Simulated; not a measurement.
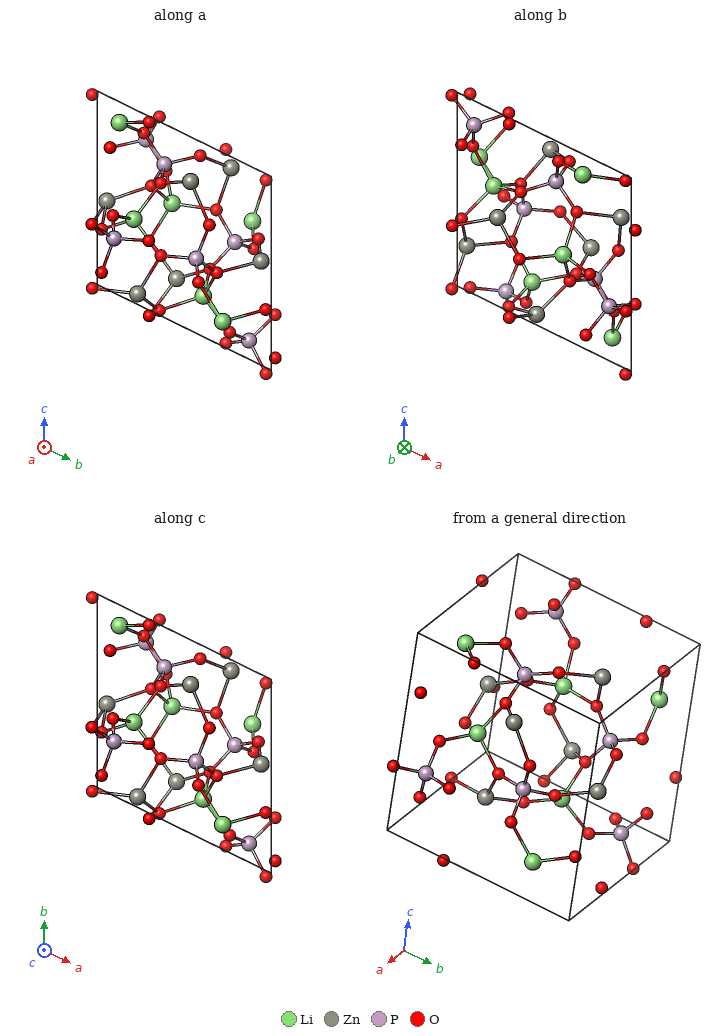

Drawn in the ball-and-stick manner and seen along the a axis, along the b axis, along the c axis and from a general direction. The wireframe shows the unit cell.

The box has a = 8.43 Å, b = 8.43 Å, c = 8.43 Å, α = 107.82°, β = 107.82°, γ = 107.82°.

Bonding distances used: Li–O up to 2.41 Å, O–P up to 2.01 Å, O–Zn up to 2.44 Å (cut-off distances).

The composition is LiZnPO4.

To which lattice type does it belong?

Answer. Rhombohedral (trigonal R) lattice; the crystal system is trigonal.

What are the neighbours of Li?

Answer. Each Li has four O in a distorted tetrahedral arrangement at about 1.9 to 2.0 Å.

How do the bonded atoms link up through the crystal?

Answer. The bonds build a three-dimensional framework.

The model was built from a measured structure from the Crystallography Open Database. Earlier steps of the study may have refined or changed the cell and positions. A calculation with the program used it as input.

Cost: the run behind this (42 atoms in its input) took 92 s on 4 threads of AMD EPYC 7B13 (Zen 3), with a peak memory of 3.6 GiB. The host was shared with other jobs. The program was a development build.
